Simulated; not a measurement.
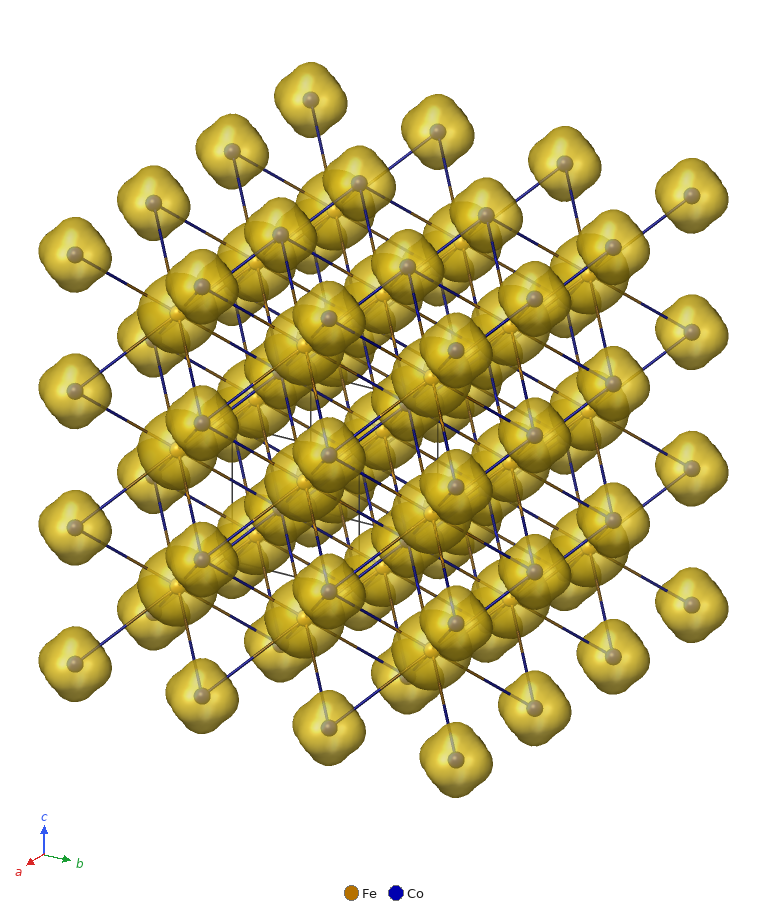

Figure 1: FeCo. Isosurface of the spin density (up minus down) at +0.3 e/Å³ (yellow), seen at an oblique angle. Sticks mark near contacts.

Space group Pm-3m; a structure generated by program, which may or may not match a known phase; spin-polarised.

Method: DFT PBE, scalar-relativistic, plane waves, PAW.

The density is the valence pseudo-density of a PAW calculation; it isn't the true density close to the nuclei.

```
Fe Co
1.0
     2.84484    0.00000    0.00000
     0.00000    2.84484    0.00000
     0.00000    0.00000    2.84484
Fe Co
1 1
Cartesian
  1.4224 1.4224 1.4224
  0.0000 0.0000 0.0000
```

Describe the spin distribution.

The largest spin moments sit on Fe: +2.8 μB; Co: +1.8 μB in one cell of 2 atoms: parallel main moments (a ferromagnetic arrangement) in this solution. The cell of the calculation (2 atoms) carries 4.5 μB of net spin moment.

The PBE cell relaxation behind this (2 atoms in its input) needed 3.1 min (wall time) on one thread of AMD EPYC (Zen 3), with a peak memory of 0.59 GiB. The host was shared with other jobs. The program was a development build.
